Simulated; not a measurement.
# Band-structure calculation, with input and output: NbH₈

System: NbH₈ (P6/mmm, 9 atoms in the cell).
Method: DFT PBE, scalar-relativistic, plane waves, PAW, spin-polarised.

The structure was made by a generator, so it may or may not be a known phase. Figures and captions count atoms from 1; the log counts them from 0 in places.

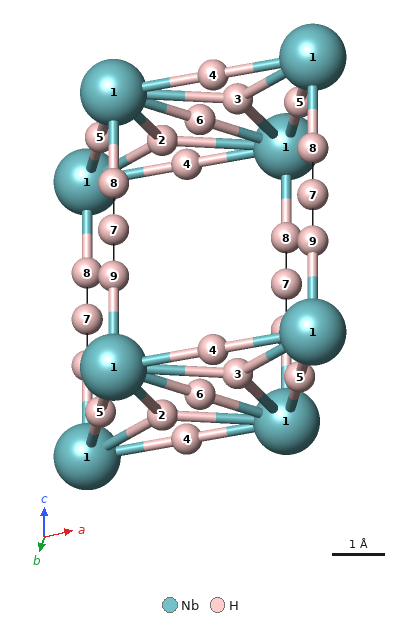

**Figure 1.** The input geometry (ball-and-stick view of the cell of the calculation, seen at an oblique angle; atoms are numbered from 1 in the order of the input). An atom can appear more than once, as a periodic image.

Input:
```yaml
crystal:
  lattice:
    - [4.164884313, 0.0, 0.0]
    - [-2.0824421565, 3.6068956188, 0.0]
    - [0.0, 0.0, 5.8144017024]
  atoms:
    - { symbol: Nb, position: [0.0, 0.0, 0.0], spin: 1.04 }
    - { symbol: H, position: [0.3333333333, 0.6666666667, 0.0] }
    - { symbol: H, position: [0.6666666667, 0.3333333333, 0.0] }
    - { symbol: H, position: [0.5, 0.0, 0.0] }
    - { symbol: H, position: [0.0, 0.5, 0.0] }
    - { symbol: H, position: [0.5, 0.5, 0.0] }
    - { symbol: H, position: [0.0, 0.0, 0.5] }
    - { symbol: H, position: [0.0, 0.0, 0.6687982982] }
    - { symbol: H, position: [0.0, 0.0, 0.3312017018] }
basis:
  ecutwfc: 420
kpoints:
  mp_grid: { grid: [12, 12, 8] }
  band_path:
    path:
      - [[0.0, 0.0, 0.0], [0.5, 0.0, 0.0], [0.33333333, 0.33333333, 0.0], [0.0, 0.0, 0.0], [0.0, 0.0, 0.5], [0.5, 0.0, 0.5], [0.33333333, 0.33333333, 0.5], [0.0, 0.0, 0.5]]
      - [[0.5, 0.0, 0.5], [0.5, 0.0, 0.0]]
      - [[0.33333333, 0.33333333, 0.5], [0.33333333, 0.33333333, 0.0]]
    npoints: 14
hamiltonian:
  xc: pbe
scf:
  occupations: { method: gaussian, width: 0.1 }
  n_extra_bands: 22
output:
  forces: true
  stress: true
  eigenvalues: true
  populations: true
  dos: { projected: true, de: 0.02, nscf_kmesh: { grid: [15, 15, 10] } }
  bader: true
  write_density: true
  write_potential: true
  elf: true
  volumetric_format: npy
magnetization:
  spin_polarized: true
checkpoint:
  read: start.run
  write: ck
  compress: false
  write_wavefunctions: false
  write_every: 100000
```

Run on 1 thread of Intel Xeon @ 2.50GHz (Skylake/Cascade Lake), 189 GiB of memory available, shared host.

Launch command:
```bash
dft run input.yaml --threads 1 --pin off --max-ram 2560MiB --backend cpu --events-out ev --progress --plain --runs-dir out
```

Output:
```
scf.n_extra_bands = 22 over 11 filled bands (N_el = 21.0): the run solves 33 bands
Engine: dft, x86_64-unknown-linux-gnu
Pseudopotentials: kind: paw
Pseudopotential: Nb, paw, valence charge 13, recommended cutoff 420 eV (normal), Nb.paw
Pseudopotential: H, paw, valence charge 1, recommended cutoff 420 eV (normal), H.paw
Functional definition: PBE
  parameter kappa = 0.804
  parameter beta = 0.06672455060314922
  exchange = pbe_x(kappa = kappa, mu = beta*pi^2/3)
  correlation = pbe_c(beta = beta)
Crystal: 9 atoms, lattice volume = 87.346 Å³
Basis set: ecut = 420 eV, 1657 PW (Γ), exchange–correlation on 60×60×80 points (8 copies of the dense FFT grid, shifted against one another)
Bands: 33, of which v1, the nominal top of the filled ones, is band 11 counted from 1 (10 counted from 0)
Symmetry: 24 space group operations
Space group: P6/mmm (ITA 191), of the structure as read, at distance tolerance 4.4e-5 Å
Magnetic group: BNS 191.233 (UNI 1463), of the structure as read, at distance tolerance 4.4e-5 Å
k-points: 95 of 1152
Non-local potential: Nb, projectors of the file, l = 0: 3, l = 1: 2, l = 2: 2, l = 3: 1
Non-local potential: H, projectors of the file, l = 0: 2, l = 1: 1
PAW form: soft (Blöchl's): semilocal exchange-correlation on the pseudo side does not see the compensation charge
PAW one-centre angular grid: Nb, 590 points (default); XC on 64 Gauss nodes
PAW one-centre angular grid: H, 110 points (default); XC on 64 Gauss nodes
Initial density: read from a saved state, or passed on in memory by an earlier SCF of this step, an earlier step, the calling program or the single point that the run made first
Starting moments: Σ|m| = 1.04 μB on 1 of 9 sites; this step starts from the density that it was given
Initial wavefunctions: pseudopotential atomic-orbital guess
Functional: x = pbe(κ = 0.804, μ = 0.2195149727645171), c = pbe(β = 0.06672455060314922)
iter 1 solved again at ethr=3.45e-8 eV; its pass at ethr=3.10e-3 eV (dr2=7.24e-6 eV) is discarded
SCF iter   1: F=—  HF=-4673.728645 eV  |F-HF|=—  |Δ(HF+E_count)|=         —  Δρ=9.76e-8 (↑9.56e-8 ↓9.76e-8)  dr2=8.25e-12  dr2_m=2.12e-12  M=2.604 μB ∫|m|=2.737 μB  β_m=0.30  ethr=3.45e-8  ⟨swp⟩=3.6  Hψ=49145  notcnv=0
eigensolver tolerance schedule: the retry pair's looser diagonalisation over-reported the residual by 876863.44 of it (diagonalisation noise at an unbounded share of the residual, at the tolerance the schedule requests for it); recorded, not acted on — ethr = c·dr2/N_el stays at c = 1.0e-1
preconditioner: auto → none  [metal: Δε(μ)=0.062 eV  Ē_g=15.491 eV  σ=0.100 eV  W_gap=0.34  n_scr=20 (ndim 8)  ℏωp=14.3 eV  f_vac=0.222  D(μ)=1.55/eV (n_scr^D=8)]
SCF iter   2: F=-4673.728646 eV  HF=-4673.728646 eV  |F-HF|=3.64e-12  |Δ(HF+E_count)|=   1.66e-7  Δρ=4.64e-8 (↑3.80e-8 ↓4.64e-8)  dr2=3.63e-12  dr2_m=4.01e-13  M=2.604 μB ∫|m|=2.737 μB  ethr=1.00e-12  ⟨swp⟩=11.4  Hψ=30918  notcnv=0
SCF 1 converged in 2 iterations: F = -4673.728646 eV  dr2 = 3.63e-12
  greatest PAW one-centre occupation: 0.998 electrons in one spin orbital (limit 2), on the Nb atom at site 0 (counted from 0), in its partial waves of l = 0
NSCF: frozen V_eff on 129 k-points
NSCF: frozen V_eff on 162 k-points
SCF converged after 2 iterations
Magnetization: 2.6040 μB (11.8020 up, 9.1980 down)
Absolute magnetization: 2.7375 μB (∫|ρ↑−ρ↓|, with the PAW one-centre terms)
Spin contamination: 0.0144 ħ² per cell (⟨S²⟩ above its minimum at these occupations)
Per-site moments (μB) at R_I (Å): [(0.941746027692909, 0.794367642248275), (0.00035387914731124955, 0.49594814759058925), (0.00035387914731122125, 0.49594814759058914), (-0.010575184673965862, 0.49594814759058925), (-0.01057518467396588, 0.49594814759058914), (-0.010575184673965848, 0.4959481475905894), (-0.001728360702917511, 0.40485270887172486), (-0.008324177909490743, 0.4048527088717249), (-0.008324177909490768, 0.40485270887172486)]
Free energy (F): -4673.728646 eV
Harris-Foulkes:  -4673.728646 eV  (|F-HF|=3.64e-12)
Internal energy: -4673.720900 eV  (E = F + TS)
E sigma→0 (E₀):  -4673.724773 eV
Entropy (-TS):   -0.007745 eV (-0.861 meV/atom)
Fermi energy:    2.784212 eV
--- Per-component energies (eV) ---
  E_band       = -306.961767
  E_kinetic    = 499.744274
  E_local      = -1876.291905  (includes V_loc(G=0)·N_el)
  E_nonlocal   = 133.753951
  E_hartree    = 675.750070
  E_xc         = -245.083510
  E_vxc        = -302.808030  (∫ρ·V_xc dr)
  E_paw        = -3077.919925  (= ΣΔE_a)
  E_vpaw       = -112.850972  (= ΣTr[D̂ρ^β])
  E_aug_tail   = -0.009182  (compensation charges beyond the density's cutoff)
  E_ewald      = -783.664673
  E_smearing   = -0.007745  (= −TS)
  E_closure    = -0.000000  (closes the sum)
  Σ components = -4673.728646   (vs F -4673.728646, Δ=0.00e0)
--- Forces (eV/Å), atoms counted from 1 ---
  atom   1  Nb     0.00000000    -0.00000000     0.00000000
  atom   2  H      0.00000000     0.00000000     0.00000000
  atom   3  H      0.00000000    -0.00000000     0.00000000
  atom   4  H     -0.00000000    -0.00000000     0.00000000
  atom   5  H      0.00000000     0.00000000     0.00000000
  atom   6  H      0.00000000     0.00000000     0.00000000
  atom   7  H      0.00000000     0.00000000     0.00000000
  atom   8  H      0.00000000     0.00000000     0.00010649
  atom   9  H      0.00000000     0.00000000    -0.00010649
  max |Σ_I F_I| component: 2.89e-19 eV/Å
--- Stress (GPa, compression-positive) ---
        0.001057       0.000000       0.000000
        0.000000       0.001057       0.000000
        0.000000       0.000000       0.000945
  P = ⅓ Tr σ = 0.0010 GPa (0.010 kbar)
--- Band table (eV; the first three rows and the last of 190) ---
  k-point 0 ↑: bands = ["-52.9860", "-29.2533", "-29.2533", "-29.0364", "-9.3036", "-5.2201", "-2.1955", "-2.1955", "-0.5231", "0.5416", "2.4820", "2.4820", "3.6052", "7.0927", "8.2280", "8.2280", "8.2422", "9.3075", "9.3075", "10.6990", "13.9573", "13.9573", "14.0875", "14.0875", "15.4686", "15.9264", "15.9264", "16.9847", "17.7048", "17.7048", "18.2755", "18.6038", "20.0198"]
  k-point 1 ↑: bands = ["-52.9860", "-29.2533", "-29.2533", "-29.0365", "-9.3012", "-5.1689", "-2.1953", "-2.1953", "-0.5228", "0.1957", "2.4767", "2.4767", "3.9386", "6.9446", "8.2282", "8.2282", "8.7278", "9.3612", "9.3612", "10.6726", "13.8580", "13.8580", "13.8913", "13.8913", "15.2299", "16.3025", "16.3025", "16.8582", "17.4040", "17.7059", "17.7059", "18.5805", "20.4781"]
  k-point 2 ↑: bands = ["-52.9860", "-29.2533", "-29.2533", "-29.0367", "-9.2951", "-5.0334", "-2.1947", "-2.1947", "-0.5221", "-0.4674", "2.4640", "2.4640", "4.4544", "7.0175", "8.2289", "8.2289", "9.4989", "9.4989", "9.7467", "10.5883", "13.5614", "13.5614", "13.6144", "13.6144", "14.8610", "15.3846", "16.8621", "17.1698", "17.1698", "17.7088", "17.7088", "18.3111", "21.3593"]
  k-point 94 ↓: bands = ["-51.7735", "-27.9918", "-27.9918", "-27.4648", "-6.3256", "-6.3256", "-4.5511", "-1.1544", "-0.4773", "3.3378", "3.3378", "4.3950", "4.3950", "7.7218", "8.5907", "8.5907", "9.2795", "9.2795", "9.6082", "11.7201", "11.7201", "12.5090", "13.5436", "13.5436", "14.5776", "18.4168", "18.4168", "19.6183", "19.6238", "20.0662", "20.0662", "20.2334", "23.8172"]
--- Löwdin populations: 9 sites ---
  site symbol       q [e]    m [muB]
     0     Nb     12.5182     2.6790
     1      H      0.9062     0.0027
     2      H      0.9062     0.0027
     3      H      1.0851    -0.0211
     4      H      1.0851    -0.0211
     5      H      1.0851    -0.0211
     6      H      0.8531    -0.0047
     7      H      1.1998    -0.0178
     8      H      1.1998    -0.0178
  spilling = 0.007688 (of n_electrons = 21.000000)
--- Bader charges: 9 sites ---
  site symbol  charge [e]  shift [e]    m [muB]
     0     Nb      1.2958     0.0009     2.2080
     1      H      0.0541     0.0017     0.0373
     2      H      0.0541     0.0017     0.0373
     3      H     -0.3036     0.0013     0.0701
     4      H     -0.3036     0.0013     0.0701
     5      H     -0.3035     0.0013     0.0701
     6      H      0.2195     0.0041     0.0002
     7      H     -0.3564     0.0019     0.0554
     8      H     -0.3564     0.0019     0.0554
  estimated error of the sums over rays = 5.1e-4 e
```

File bader_charges.tsv:
```
# site	symbol	x_ang	y_ang	z_ang	partial_charge_e	electrons	volume_ang3	relative_density_drop	shared_charge_e	partial_wave_shift_e	spin_moment_mub
# quadrature_error_electrons = 5.1e-4
0	Nb	0.0000	0.0000	0.0000	1.29575	39.70425	19.24	-	1.29575	0.00091	2.20798
1	H	0.0000	2.4046	0.0000	0.05407	0.94593	4.57	-	0.05407	0.00166	0.03728
2	H	2.0824	1.2023	0.0000	0.05407	0.94593	4.57	-	0.05407	0.00166	0.03728
3	H	2.0824	0.0000	0.0000	-0.30357	1.30357	6.53	-	-0.30357	0.00129	0.07010
4	H	-1.0412	1.8034	0.0000	-0.30357	1.30357	6.53	-	-0.30357	0.00129	0.07010
5	H	1.0412	1.8034	0.0000	-0.30354	1.30354	6.53	-	-0.30354	0.00129	0.07010
6	H	0.0000	0.0000	2.9072	0.21950	0.78050	5.32	-	0.21950	0.00407	0.00024
7	H	0.0000	0.0000	3.8887	-0.35636	1.35636	10.73	-	-0.35636	0.00186	0.05544
8	H	0.0000	0.0000	1.9257	-0.35636	1.35636	10.73	-	-0.35636	0.00186	0.05544
```

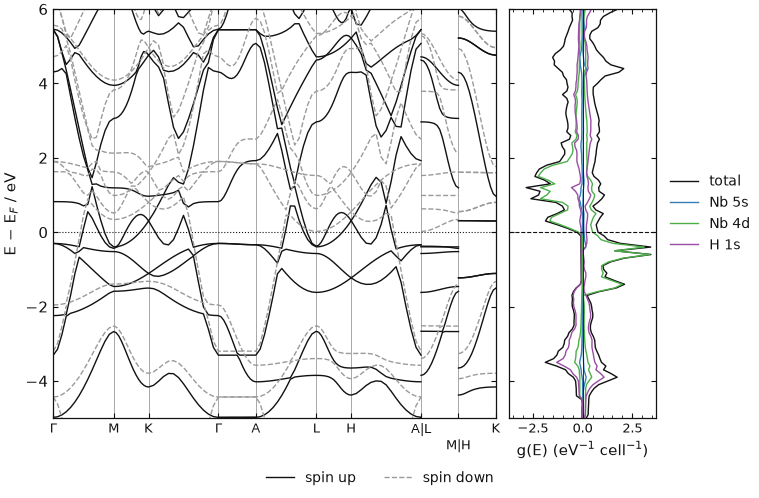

**Figure 2.** Band structure along Γ–M–K–Γ–A–L–H–A|L–M|H–K and density of states (projected on Löwdin-orthogonalised atomic shells), with energies from the Fermi level. Bands cross the Fermi level: a metal at this level of theory.

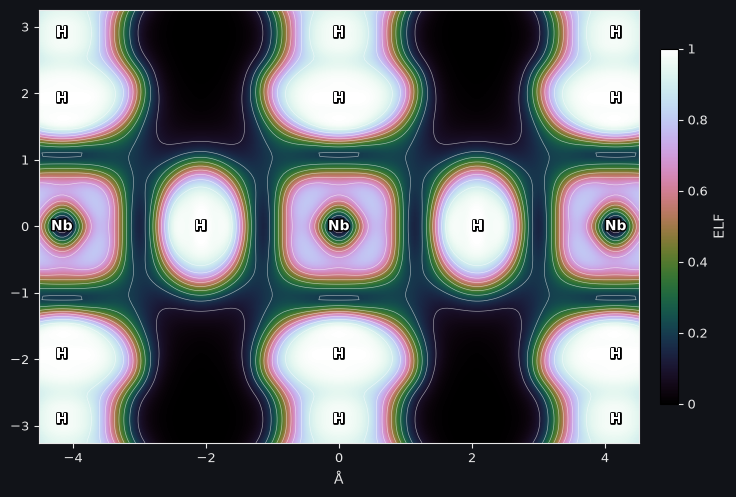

**Figure 3.** Electron localisation function on the (100) plane of the conventional cell. The section cuts through Nb and H sites. Nb–H (1.93 Å): the ELF climbs to about 1 towards the hydrogen, as it does in any bond to H. Nb–H (2.08 Å): the ELF climbs to about 1 towards the hydrogen. The strong features right at Nb lie inside the PAW spheres (semicore, d or f shells) and say nothing about bonding. In a PAW calculation such maps are meaningful between the atoms, not at the nuclei.

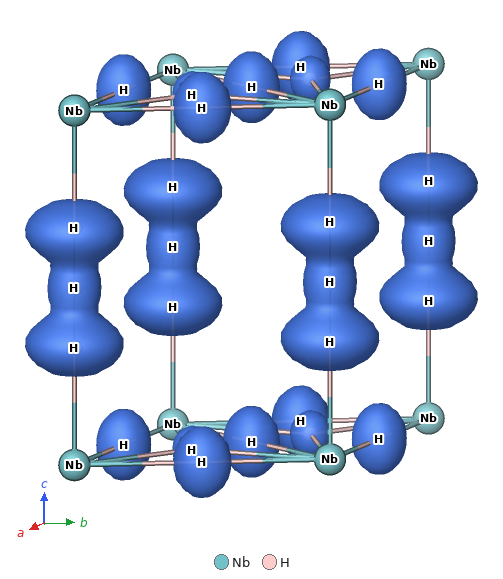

**Figure 4.** Isosurface of the electron localisation function at 0.9 (blue), seen slightly off an axis. Only the valence region is drawn (cores and ρ < 0.01 e/Å³ removed). Sticks mark near contacts. The outline is the cell set on symmetry axes. The ELF exceeds this value in five regions around hydrogen nuclei and one joined region spread over several atoms (H, Nb), counted in one cell of 9 atoms. Along the contacts the grid gives the following. Nb–H (1.93 Å): the ELF climbs to about 1 towards the hydrogen. Nb–H (2.08 Å): the ELF climbs to about 1 towards the hydrogen.

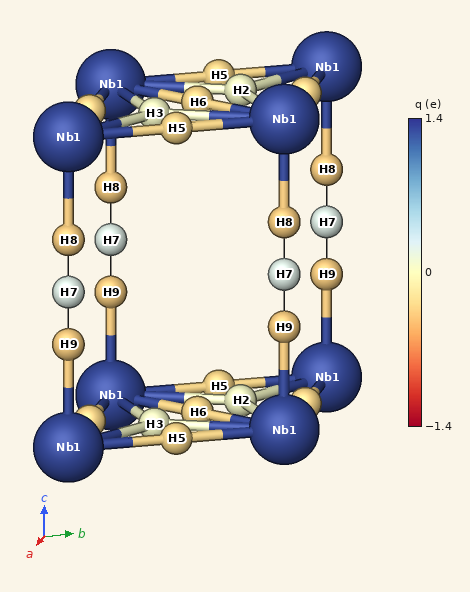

**Figure 5.** Bader charges, as the colour of each atom (ball-and-stick view of the cell of the calculation, seen slightly off an axis; atoms are numbered from 1 in the order of the input). By element: Nb +1.30 and H −0.36 to +0.22 e.

Summary:

```json
{"quantity": "outcome", "value": "converged"}
{"quantity": "space group (tolerance 0.01 Å)", "value": "P6/mmm (191)"}
{"quantity": "electrons treated", "value": "21"}
{"quantity": "free energy", "value": "−4673.7286 eV"}
{"quantity": "Fermi energy", "value": "2.784 eV"}
{"quantity": "gap on the k-point mesh", "value": "none (metallic)"}
{"quantity": "net moment of the cell", "value": "2.60 μB"}
{"quantity": "integrated absolute moment", "value": "2.74 μB"}
{"quantity": "pressure", "value": "0.00 GPa"}
{"quantity": "largest force (length of the vector)", "value": "under 0.001 eV/Å"}
{"quantity": "wall time", "value": "5 min"}
{"quantity": "peak memory", "value": "0.66 GiB"}
```

Notes:

Warnings of the run: no lower state was ruled out.
